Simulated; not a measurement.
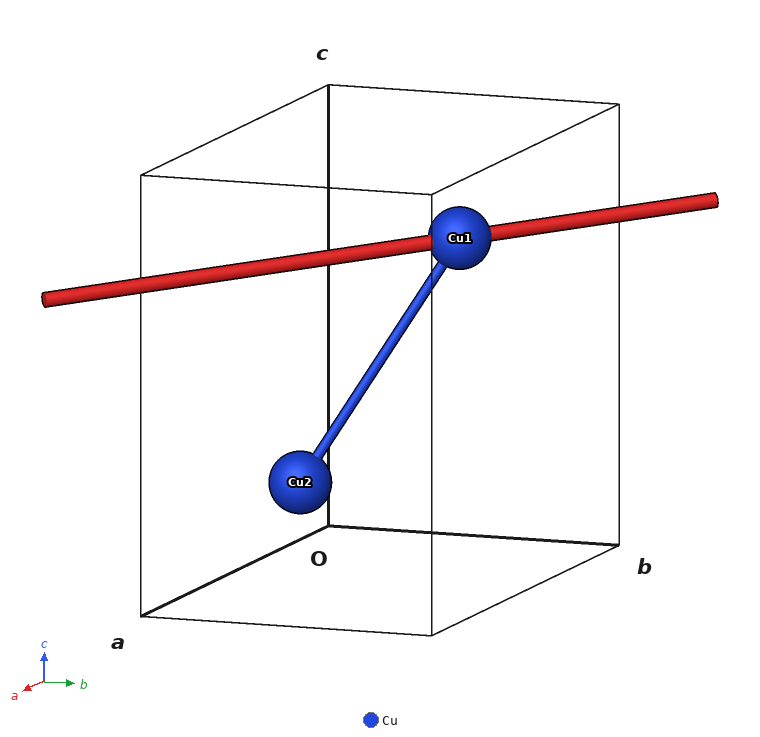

Crystal: Cu, the geometry relaxed at fixed volume with the program, DFT PBE, spin-orbit coupling, plane waves, PAW; the starting structure was generated, so it need not be a known form of this composition. The coloured rod is the axis of a symmetry operation of the crystal. Symmetry computed with spglib at a tolerance of 0.002 Å; standard conventional cell.

a = 2.565 Å, b = 2.565 Å, c = 4.186 Å, α = 90.00°, β = 90.00°, γ = 120.00°.

```csv
atom,x,y,z
Cu1,0.3333,0.6667,0.7500
Cu2,0.6667,0.3333,0.2500
```

Take the operation x, y, z → −y+1, −x+1, −z+3/2.

What kind of operation is it, and where does it lie?

Answer. It is a 2-fold rotation, about the line along [−1 1 0] through (1/2, 1/2, 3/4).

Onto which atom does it carry each atom (up to whole multiples of a, b and c)?

Answer. Cu1 → Cu1, Cu2 → Cu2.

What is the crystal's space group?

Answer. P6_3/mmc (No. 194).

Time and hardware: the PBE fixed-volume relaxation with spin-orbit coupling behind this (2 atoms in its input) took 30 s on 4 threads (processor not recorded). The program was a development build.
